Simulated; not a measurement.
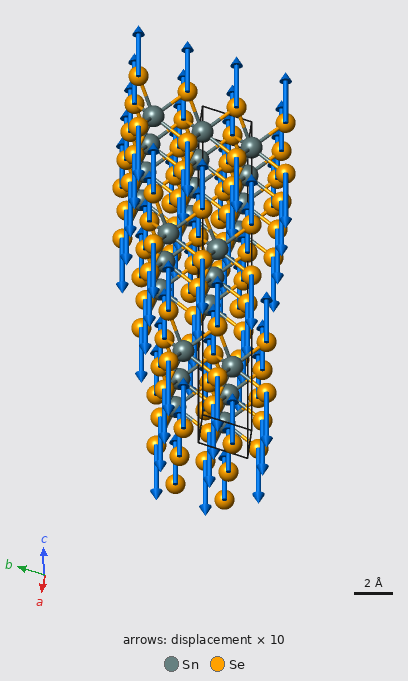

This is a relaxation of crystalline SnSe2 (a generated structure, set up in R3m) (coarse preliminary run). The starting structure is drawn; blue arrows show the displacements (the part carried along by the change of the cell is left out), 10 times their true length.

A ball-and-stick model of the conventional cell (3 times the calculation's cell), repeated 3 × 2 × 1 with one cell outlined, seen from a free direction. Lengths and directions refer to the drawn axes.

Computed with DFT PBE+D3(BJ), scalar-relativistic, plane waves, PAW. Settings: plane-wave cutoff 420 eV; k-point mesh 6 × 6 × 6; occupations gaussian; smearing width 0.1 eV; no spin polarisation; cell and atoms relaxed; force threshold 0.04 eV/Å; at most 70 steps.

### Which element moves most?

Selenium: up to 0.33 Å, against 0.03 Å for tin.

### Describe the change and its energy.

After 10 accepted moves (12 points after the start) the energy has fallen by 1678 meV per atom. The largest force component goes from 8.2 to 0.0034 eV/Å. The pressure goes from 74.09 to −0.02 GPa. At 2 points the geometry stayed and the basis and grid were re-selected for the new cell (energy shift of 16.6 meV per atom at most each time). The largest move relative to the cell is that of a Se atom, 0.33 Å along −c. Largest moves by element: Se 0.33 Å, Sn 0.03 Å. The drawn cell changes as follows: a = b 3.146 → 3.840 Å (+22.0 %), c 18.662 → 17.104 Å (−8.3 %); the volume changes by +36.5 %. Near-neighbour distances that change, for instance: Se–Se 3.146 → 3.840 Å, Se–Se 3.636 → 3.157 Å, Se–Sn 2.365 → 2.822 Å, Se–Sn 2.391 → 2.798 Å. Bond angles that change, for instance: Se–Sn–Se 80.4° → 75.8°, Se–Sn–Se 82.3° → 86.7°, Sn–Se–Sn 82.3° → 86.7°. The space group stays R3m (No. 160).

Cost: the PBE+D3(BJ) cell relaxation behind this (3 atoms in its input) took 70 s on one thread of Intel Xeon at 2.7 GHz, with a peak memory of 0.39 GiB. Launch command: `dft run input.yaml --threads 1 --pin off --max-ram 2560MiB --backend cpu --events-out ev --progress --plain --runs-dir out`. The host was shared with other jobs. The program was a development build.
